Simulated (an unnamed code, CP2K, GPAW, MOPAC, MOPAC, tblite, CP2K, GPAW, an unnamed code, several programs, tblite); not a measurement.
**Rb2Te from cheap methods to r2SCAN**

Aim: run Rb2Te through methods of unlike cost and see what each gets.

Method: no spin polarisation, static lattice; gaps from single points on the cell relaxed beforehand with r²SCAN, in MOPAC, tblite, CP2K, GPAW, the unnamed code (versions at each run).

4 further runs of the same task are left out: 4 set aside as unsound or not needed.

## 1. The structure to begin with

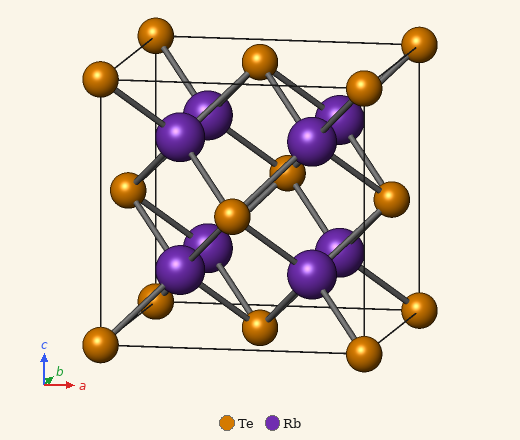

The starting structure, seen slightly off an axis (tellurium orange, rubidium purple). Atoms on the faces are drawn again on the opposite ones. The cell drawn here is the conventional one.

Coordinates:

```
Te Rb
1.0
     0.00000    4.27617    4.27617
     4.27617    0.00000    4.27617
     4.27617    4.27617    0.00000
Te Rb
1 2
Direct
  0.00000 0.00000 0.00000
  0.25000 0.25000 0.25000
  0.75000 0.75000 0.75000
```

The structure type (antifluorite) is imposed and need not be the compound's stable one.

## 2. PM6 (semi-empirical, MOPAC 23.2.5)

The gap of PM6 and PM7 is a difference of Hartree-Fock-like orbital energies, with no screening; it often comes out too large, and it hangs on the parameters.

The input, run.mop:

```
PM6 1SCF GRADIENTS AUX(PRECISION=6) THREADS=1
crystal as a cluster of 1x1x1 conventional cells

Te 0.000000 1 0.000000 1 0.000000 1
Rb 2.138085 1 2.138085 1 2.138085 1
Rb 6.414254 1 6.414254 1 6.414254 1
Te 4.276170 1 4.276170 1 0.000000 1
Rb 6.414254 1 6.414254 1 2.138085 1
Rb 2.138085 1 2.138085 1 6.414254 1
Te 4.276170 1 0.000000 1 4.276170 1
Rb 6.414254 1 2.138085 1 6.414254 1
Rb 2.138085 1 6.414254 1 2.138085 1
Te 0.000000 1 4.276170 1 4.276170 1
Rb 2.138085 1 6.414254 1 6.414254 1
Rb 6.414254 1 2.138085 1 2.138085 1
Tv 8.552339 1 0.000000 1 0.000000 1
Tv 0.000000 1 8.552339 1 0.000000 1
Tv 0.000000 1 0.000000 1 8.552339 1
```

The run is started by

```
$ mopac run.mop
```

The program printed, cut to the lines that bear on the results:

```text
[...]
           Empirical Formula: Te4 Rb8  =    12 atoms
[...]
     SCF FIELD WAS ACHIEVED
[...]
                                                       MOPAC v23.2.5 Linux
          FINAL HEAT OF FORMATION =      -1119.93764 KCAL/MOL =   -4685.81910 KJ/MOL
          H.o.F. per unit cell    =       -279.98441 KCAL, for 4 unit cells, unit cell = Te1 Rb2
          GRADIENT NORM           =        427.35764          =       123.36753 PER ATOM
          IONIZATION POTENTIAL    =          6.386878 EV
          HOMO LUMO ENERGIES (EV) =         -6.387 -0.033
          NO. OF FILLED LEVELS    =         16
          MOLECULAR WEIGHT        =       1194.1424         POINT GROUP:  C3v
          VOLUME OF UNIT CELL     =        625.539 CUBIC ANGSTROMS
          DENSITY                 =          3.170 GRAMS/CC
                              A   =          8.552 ANGSTROMS
                              B   =          8.552 ANGSTROMS
                              C   =          8.552 ANGSTROMS
[...]
                             CARTESIAN COORDINATES
   1   Te        0.000000000     0.000000000     0.000000000
   2   Rb        2.138085000     2.138085000     2.138085000
   3   Rb        6.414254000     6.414254000     6.414254000
   4   Te        4.276170000     4.276170000     0.000000000
   5   Rb        6.414254000     6.414254000     2.138085000
   6   Rb        2.138085000     2.138085000     6.414254000
   7   Te        4.276170000     0.000000000     4.276170000
   8   Rb        6.414254000     2.138085000     6.414254000
   9   Rb        2.138085000     6.414254000     2.138085000
  10   Te        0.000000000     4.276170000     4.276170000
  11   Rb        2.138085000     6.414254000     6.414254000
  12   Rb        6.414254000     2.138085000     2.138085000
[...]
              NET ATOMIC CHARGES AND DIPOLE CONTRIBUTIONS
  ATOM NO.   TYPE          CHARGE      No. of ELECS.   s-Pop       p-Pop
    1         Te          -1.338031        7.3380     1.86416     5.47388
    2         Rb           0.669150        0.3308     0.00008     0.33077
    3         Rb           0.668852        0.3311     0.00008     0.33107
    4         Te          -1.338407        7.3384     1.86414     5.47427
    5         Rb           0.669159        0.3308     0.00008     0.33076
    6         Rb           0.669258        0.3307     0.00008     0.33066
    7         Te          -1.338407        7.3384     1.86414     5.47427
    8         Rb           0.669159        0.3308     0.00008     0.33076
    9         Rb           0.669258        0.3307     0.00008     0.33066
   10         Te          -1.338407        7.3384     1.86414     5.47427
   11         Rb           0.669159        0.3308     0.00008     0.33076
   12         Rb           0.669258        0.3307     0.00008     0.33066
[...]
 * JOB ENDED NORMALLY *
[...]
```

Gap 6.35 eV. The 12 atoms of the cluster fold only a few k-points onto the zone centre, so gap and energy may not be converged in the cluster's size. The state is unphysical (a heat of formation of -93 kcal/mol an atom), so these numbers say nothing of the crystal.

## 3. PM7 (semi-empirical, MOPAC 23.2.5)

The input, run.mop:

```
PM7 1SCF GRADIENTS AUX(PRECISION=6) THREADS=1
crystal as a cluster of 1x1x1 conventional cells

Te 0.000000 1 0.000000 1 0.000000 1
Rb 2.138085 1 2.138085 1 2.138085 1
Rb 6.414254 1 6.414254 1 6.414254 1
Te 4.276170 1 4.276170 1 0.000000 1
Rb 6.414254 1 6.414254 1 2.138085 1
Rb 2.138085 1 2.138085 1 6.414254 1
Te 4.276170 1 0.000000 1 4.276170 1
Rb 6.414254 1 2.138085 1 6.414254 1
Rb 2.138085 1 6.414254 1 2.138085 1
Te 0.000000 1 4.276170 1 4.276170 1
Rb 2.138085 1 6.414254 1 6.414254 1
Rb 6.414254 1 2.138085 1 2.138085 1
Tv 8.552339 1 0.000000 1 0.000000 1
Tv 0.000000 1 8.552339 1 0.000000 1
Tv 0.000000 1 0.000000 1 8.552339 1
```

The run is started by

```
$ mopac run.mop
```

The program printed, cut to the lines that bear on the results:

```text
[...]
           Empirical Formula: Te4 Rb8  =    12 atoms
[...]
     SCF FIELD WAS ACHIEVED
[...]
                                                       MOPAC v23.2.5 Linux
          FINAL HEAT OF FORMATION =       -678.85044 KCAL/MOL =   -2840.31024 KJ/MOL
          H.o.F. per unit cell    =       -169.71261 KCAL, for 4 unit cells, unit cell = Te1 Rb2
          GRADIENT NORM           =        166.78782          =       48.14750 PER ATOM
          IONIZATION POTENTIAL    =          5.723905 EV
          HOMO LUMO ENERGIES (EV) =         -5.724  0.551
          NO. OF FILLED LEVELS    =         16
          MOLECULAR WEIGHT        =       1194.1424         POINT GROUP:  C3v
          VOLUME OF UNIT CELL     =        625.539 CUBIC ANGSTROMS
          DENSITY                 =          3.170 GRAMS/CC
                              A   =          8.552 ANGSTROMS
                              B   =          8.552 ANGSTROMS
                              C   =          8.552 ANGSTROMS
[...]
              NET ATOMIC CHARGES AND DIPOLE CONTRIBUTIONS
  ATOM NO.   TYPE          CHARGE      No. of ELECS.   s-Pop       p-Pop
    1         Te          -1.405383        7.4054     1.84137     5.56402
    2         Rb           0.703101        0.2969     0.29689     0.00001
    3         Rb           0.702134        0.2979     0.29786     0.00001
    4         Te          -1.405381        7.4054     1.84137     5.56401
    5         Rb           0.702554        0.2974     0.29744     0.00001
    6         Rb           0.702876        0.2971     0.29712     0.00001
    7         Te          -1.405381        7.4054     1.84137     5.56401
    8         Rb           0.702554        0.2974     0.29744     0.00001
    9         Rb           0.702876        0.2971     0.29712     0.00001
   10         Te          -1.405381        7.4054     1.84137     5.56401
   11         Rb           0.702554        0.2974     0.29744     0.00001
   12         Rb           0.702876        0.2971     0.29712     0.00001
[...]
 * JOB ENDED NORMALLY *
[...]
```

Gap 6.28 eV. The 12 atoms of the cluster fold only a few k-points onto the zone centre, so gap and energy may not be converged in the cluster's size.

Further single points at scaled volumes (the reference cell, shape and fractional coordinates held; logs not shown):

```csv
volume (Å³/atom),"energy (meV/atom, from the lowest)"
45.87,0.0
49.00,131.4
52.13,311.1
55.26,513.1
58.38,730.7
```

The lowest point lies at the end of the range, so no fit is made.

## 4. GFN1-xTB (tight binding, tblite 0.8.0)

The input, run.py:

```python
import json
from ase import Atoms
from ase.build import make_supercell
from ase.units import Bohr, GPa, Hartree
from tblite.interface import Calculator

atoms = Atoms(['Te', 'Rb', 'Rb'],
              cell=[[0.0, 4.27616953, 4.27616953], [4.27616953, 0.0, 4.27616953], [4.27616953, 4.27616953, 0.0]],
              scaled_positions=[[0.0, 0.0, 0.0], [0.25, 0.25, 0.25], [0.75, 0.75, 0.75]],
              pbc=True)
cluster = make_supercell(atoms, [[-1, 1, 1], [1, -1, 1], [1, 1, -1]])
calc = Calculator('GFN1-xTB', cluster.numbers, cluster.positions / Bohr, lattice=cluster.cell[:] / Bohr, periodic=cluster.pbc)
calc.set('temperature', 0.02 / Hartree)
calc.set('max-iter', 150)
res = calc.singlepoint()
levels = res.get('orbital-energies') * Hartree
nv = round(res.get('orbital-occupations').sum() / 2)
cells = len(cluster) // len(atoms)
out = {'energy_per_cell': res.get('energy') * Hartree / cells, 'homo': levels[nv - 1], 'lumo': levels[nv],
       'stress': (-res.get('virial') * Hartree / cluster.get_volume() / GPa).tolist(), 'charges': res.get('charges')[:len(atoms)].tolist(), 'electrons': 2 * nv / cells}
json.dump(out, open('results.json', 'w'))
for key, value in out.items():
    print(key, value)
```

The run is started by

```
$ python run.py
```

The program printed:

```text
------------------------------------------------------------
  cycle        total energy    energy error   density error
------------------------------------------------------------
      1     -18.42952806370  -1.8399407E+01   6.9484781E-01
      2     -18.30517680593   1.2435126E-01   4.3311814E-01
      3      198.3494491697   2.1665463E+02   1.8904679E+00
      4     -18.30263380851  -2.1665208E+02   5.2560822E-02
      5     -18.41060940899  -1.0797560E-01   2.2508663E-02
      6     -18.41033560702   2.7380197E-04   2.2312230E-02
      7     -18.43125916628  -2.0923559E-02   7.7445569E-03
      8     -18.43260597410  -1.3468078E-03   5.0100677E-03
      9     -18.43361144925  -1.0054751E-03   1.6791943E-03
     10     -18.43374073444  -1.2928519E-04   3.0179308E-04
     11     -18.43374489422  -4.1597818E-06   2.6633029E-05
     12     -18.43374492969  -3.5472478E-08   4.7839419E-07
------------------------------------------------------------

energy_per_cell -125.40193728913788
homo 28.605039474883547
lumo 28.951223699916376
stress [[-1.1119101818339177, 0.0012336450700898428, 0.001233645070211183], [0.0012336450700897892, -1.111910181834078, 0.0012336450700279626], [0.0012336450702111828, 0.0012336450700279797, -1.111910181834135]]
charges [-1.0985440969775517, 0.5495417814565406, 0.5472527147433257]
electrons 8.0
```

Gap 0.35 eV; pressure -1.1 GPa. The 12 atoms of the cluster fold only a few k-points onto the zone centre, so gap and energy may not be converged in the cluster's size. The state is unphysical (a highest filled level at 29 eV), so these numbers say nothing of the crystal.

## 5. PBE/DZVP (small basis, CP2K 2026.2)

A small atomic basis brings errors of its own in gap and pressure, and the grid adds noise to the pressure.

The input, run.inp:

```
&GLOBAL
 PROJECT run
 RUN_TYPE ENERGY_FORCE
 PRINT_LEVEL LOW
&END GLOBAL
&FORCE_EVAL
 METHOD QS
 STRESS_TENSOR ANALYTICAL
 &DFT
  BASIS_SET_FILE_NAME BASIS_MOLOPT
  POTENTIAL_FILE_NAME GTH_POTENTIALS
  &QS
   EXTRAPOLATION USE_GUESS
  &END QS
  &MGRID
   CUTOFF 350
   REL_CUTOFF 50
  &END MGRID
  &XC
   &XC_FUNCTIONAL PBE
   &END XC_FUNCTIONAL
  &END XC
  &KPOINTS
   SCHEME MONKHORST-PACK 5 5 5
   SYMMETRY F
   FULL_GRID F
  &END KPOINTS
  &SCF
   ADDED_MOS 9
   EPS_SCF 1e-6
   MAX_SCF 80
   &DIAGONALIZATION
   &END DIAGONALIZATION
   &MIXING
    METHOD BROYDEN_MIXING
    ALPHA 0.3
   &END MIXING
   &SMEAR
    METHOD FERMI_DIRAC
    ELECTRONIC_TEMPERATURE [K] 232
   &END SMEAR
   &PRINT
    &ITERATION_INFO
    &END ITERATION_INFO
   &END PRINT
  &END SCF
  &PRINT
   &BAND_STRUCTURE
    FILE_NAME bands.bs
    ADDED_MOS 6
    &KPOINT_SET
     UNITS B_VECTOR
     SPECIAL_POINT 0.00000000 0.00000000 0.00000000
     NPOINTS 0
    &END KPOINT_SET
    &KPOINT_SET
     UNITS B_VECTOR
     SPECIAL_POINT 0.50000000 0.00000000 0.50000000
     NPOINTS 0
    &END KPOINT_SET
    &KPOINT_SET
     UNITS B_VECTOR
     SPECIAL_POINT 0.62500000 0.25000000 0.62500000
     NPOINTS 0
    &END KPOINT_SET
    &KPOINT_SET
     UNITS B_VECTOR
     SPECIAL_POINT 0.37500000 0.37500000 0.75000000
     NPOINTS 0
    &END KPOINT_SET
    &KPOINT_SET
     UNITS B_VECTOR
     SPECIAL_POINT 0.50000000 0.50000000 0.50000000
     NPOINTS 0
    &END KPOINT_SET
    &KPOINT_SET
     UNITS B_VECTOR
     SPECIAL_POINT 0.50000000 0.25000000 0.75000000
     NPOINTS 0
    &END KPOINT_SET
    &KPOINT_SET
     UNITS B_VECTOR
     SPECIAL_POINT 0.00000000 0.50000000 0.50000000
     NPOINTS 0
    &END KPOINT_SET
    &KPOINT_SET
     UNITS B_VECTOR
     SPECIAL_POINT 0.25000000 0.00000000 0.00000000
     NPOINTS 0
    &END KPOINT_SET
    &KPOINT_SET
     UNITS B_VECTOR
     SPECIAL_POINT 0.00000000 0.25000000 0.00000000
     NPOINTS 0
    &END KPOINT_SET
    &KPOINT_SET
     UNITS B_VECTOR
     SPECIAL_POINT 0.00000000 0.00000000 0.25000000
     NPOINTS 0
    &END KPOINT_SET
    &KPOINT_SET
     UNITS B_VECTOR
     SPECIAL_POINT 0.25000000 0.25000000 0.00000000
     NPOINTS 0
    &END KPOINT_SET
    &KPOINT_SET
     UNITS B_VECTOR
     SPECIAL_POINT 0.25000000 0.00000000 0.25000000
     NPOINTS 0
    &END KPOINT_SET
    &KPOINT_SET
     UNITS B_VECTOR
     SPECIAL_POINT 0.00000000 0.25000000 0.25000000
     NPOINTS 0
    &END KPOINT_SET
    &KPOINT_SET
     UNITS B_VECTOR
     SPECIAL_POINT 0.25000000 0.25000000 0.25000000
     NPOINTS 0
    &END KPOINT_SET
   &END BAND_STRUCTURE
  &END PRINT
 &END DFT
 &SUBSYS
  &CELL
   A 6.04741695 0.00000000 0.00000000
   B 3.02370847 5.23721671 0.00000000
   C 3.02370847 1.74573890 4.93769526
  &END CELL
  &COORD
   SCALED
   Te 0.00000000 -0.00000000 -0.00000000
   Rb 0.25000000 0.25000000 0.25000000
   Rb 0.75000000 0.75000000 0.75000000
  &END COORD
  &KIND Te
   BASIS_SET DZVP-MOLOPT-SR-GTH
   POTENTIAL GTH-PBE
  &END KIND
  &KIND Rb
   BASIS_SET DZVP-MOLOPT-SR-GTH
   POTENTIAL GTH-PBE
  &END KIND
 &END SUBSYS
 &PRINT
  &STRESS_TENSOR
  &END STRESS_TENSOR
  &FORCES
  &END FORCES
 &END PRINT
&END FORCE_EVAL
```

The run is started by

```
$ cp2k.psmp -i run.inp
```

The program printed, cut to the lines that bear on the results:

```text
[...]
 CP2K| version string:                                       CP2K version 2026.2
[...]
                             - Atoms:                                          3
[...]
                             - Spherical basis functions:                     41
[...]
 Number of electrons:                                                         24
[...]
     1 NoMix/Diag. 0.30E+00     0.89522708       -56.5074652872 -5.65E+01
[...]
    12 Broy./Diag. 0.30E+00     0.00000060       -56.4759405507  1.59E-05
  *** SCF run converged in    12 steps ***
[...]
  Overlap energy of the core charge distribution:               0.00000000000000
  Self energy of the core charge distribution:               -110.92557934561835
  Core Hamiltonian energy:                                     24.38631384334609
  Hartree energy:                                              39.41580523697126
  Exchange-correlation energy:                                 -9.35248028536805
  Electronic entropic energy:                                  -0.00000000000000
  Fermi energy:                                                 0.09022016095039
  Total energy:                                               -56.47594055066905
  Total energy (extrapolated to T->0):                        -56.47594055066905
[...]
 ENERGY| Total FORCE_EVAL ( QS ) energy [hartree]            -56.475937367576897
 FORCES| Atomic forces [hartree/bohr]
 FORCES|   Atom     x               y               z               |f|
 FORCES|      1 -9.75559927E-14 -1.81109609E-09 -1.33603281E-09   2.25056720E-09
 FORCES|      2 -2.37044808E-08 -1.10601912E-08 -1.33289518E-08   2.93579835E-08
 FORCES|      3  2.37042333E-08  1.28724236E-08  1.46789338E-08   3.07092993E-08
 FORCES| Sum    -3.45038909E-13  1.13636398E-12  1.39491799E-11
 FORCES| Total atomic force                                       1.39996426E-11
 STRESS| Analytical stress tensor [bar]
 STRESS|                        x                   y                   z
 STRESS|      x        4.16423610913E+03   1.03459615577E+00   7.31569977443E-01
 STRESS|      y        1.03459615577E+00   4.16279107273E+03   4.19192408983E-01
 STRESS|      z        7.31569977443E-01   4.19192408983E-01   4.16244961677E+03
 STRESS| 1/3 Trace                                             4.16315893288E+03
 STRESS| Determinant                                           7.21554110956E+10
[...]
```

Gap 1.92 eV; pressure 0.4 GPa.

Further single points at scaled volumes (the reference cell, shape and fractional coordinates held; logs not shown):

```csv
volume (Å³/atom),"energy (meV/atom, from the lowest)"
45.87,55.0
49.00,17.8
52.13,1.4
55.26,0.0
58.38,9.6
```

A third-order Birch-Murnaghan fit gives V₀ = 54.00 Å³ an atom and B₀ = 11 GPa, with shape and fractional coordinates held.

## 6. coarse PBE (low cutoff and mesh, the unnamed code)

The input, input.yaml:

```yaml
crystal:
  lattice:
    - [0.0, 4.276169534, 4.276169534]
    - [4.276169534, 0.0, 4.276169534]
    - [4.276169534, 4.276169534, 0.0]
  atoms:
    - { symbol: Te, position: [0.0, 0.0, 0.0] }
    - { symbol: Rb, position: [0.25, 0.25, 0.25] }
    - { symbol: Rb, position: [0.75, 0.75, 0.75] }
kpoints:
  mp_grid: { grid: [2, 2, 2] }
  band_path:
    path:
      - [0.0, 0.0, 0.0]
      - [0.5, 0.0, 0.5]
      - [0.625, 0.25, 0.625]
      - [0.375, 0.375, 0.75]
      - [0.5, 0.5, 0.5]
      - [0.5, 0.25, 0.75]
      - [0.0, 0.5, 0.5]
    npoints: 1
hamiltonian:
  xc: pbe
scf:
  occupations: { method: fermi_dirac, width: 0.02 }
  n_extra_bands: 4
output:
  forces: true
  stress: true
  eigenvalues: true
basis:
  ecutwfc: 260
```

The run is started by

```
$ dft run input.yaml --threads 2 --pin off --max-ram 2764MiB --backend cpu --events-out ev --progress --plain --runs-dir out
```

The program printed, cut to the lines that bear on the results:

```text
Warning: basis.ecutwfc = 260 eV is below the records' recommended 420 eV, and the density's cutoff is lower with it unless basis.ecutrho_ratio is high enough to keep the records' density cutoff: compare with a run at a higher cutoff
Warning: RAYON_NUM_THREADS=2 ignored (pool sized by the plan → 2); use --threads N
scf.n_extra_bands = 4 over 17 filled bands (N_el = 34.0): the run solves 21 bands
[...]
Pseudopotentials: kind: paw
Pseudopotential: Te, paw, valence charge 16, recommended cutoff 420 eV (normal), Te.paw
Pseudopotential: Rb, paw, valence charge 9, recommended cutoff 420 eV (normal), Rb.paw
Functional definition: PBE
[...]
Crystal: 3 atoms, lattice volume = 156.385 Å³
Basis set: ecut = 260 eV, 1459 PW (Γ), exchange–correlation on 64×64×64 points (8 copies of the dense FFT grid, shifted against one another)
Bands: 21, of which v1, the nominal top of the filled ones, is band 17 counted from 1 (16 counted from 0)
Symmetry: 48 space group operations
Space group: Fm-3m (ITA 225), of the structure as read, at distance tolerance 5.4e-5 Å
k-points: 3 of 8
[...]
SCF iter   1: F=—  HF=-13517.079571 eV  |F-HF|=—  |Δ(HF+E_count)|=         —  Δρ=3.77e-3  dr2=1.07e-2  ethr=1.77e-3  ⟨swp⟩=6.0  Hψ=285  notcnv=0
[...]
SCF iter   6: F=-13517.069197 eV  HF=-13517.069197 eV  |F-HF|=1.61e-7  |Δ(HF+E_count)|=   3.57e-6  Δρ=3.25e-6  dr2=4.63e-8  ethr=2.94e-10  ⟨swp⟩=7.3  Hψ=295  notcnv=0
[...]
NSCF: frozen V_eff on 7 k-points
SCF converged after 6 iterations
Free energy (F): -13517.069197 eV
[...]
E sigma→0 (E₀):  -13517.069197 eV
Fermi energy:    3.835189 eV
[...]
--- Forces (eV/Å), atoms counted from 1 ---
  atom   1  Te     0.00000000     0.00000000     0.00000000
  atom   2  Rb    -0.00000000     0.00000000    -0.00000000
  atom   3  Rb    -0.00000000     0.00000000    -0.00000000
[...]
--- Stress (GPa, compression-positive) ---
        0.263456       0.000000      -0.000000
        0.000000       0.263456       0.000000
       -0.000000      -0.000000       0.263456
  P = ⅓ Tr σ = 0.2635 GPa (2.635 kbar)
--- Band table (eV) ---
[... band rows left out ...]
[...]
```

Wall time 0.56 s (2 threads of Arm Neoverse V2, shared host); peak memory 0.29 GiB.

Gap 1.88 eV; pressure 0.3 GPa.

Further single points at scaled volumes (the reference cell, shape and fractional coordinates held; logs not shown):

```csv
volume (Å³/atom),"energy (meV/atom, from the lowest)"
47.96,31.9
50.04,0.0
52.13,7.3
54.21,17.1
56.30,7.2
58.38,19.3
```

No fit is made from these points.

(Continued in part 2 of 2.)
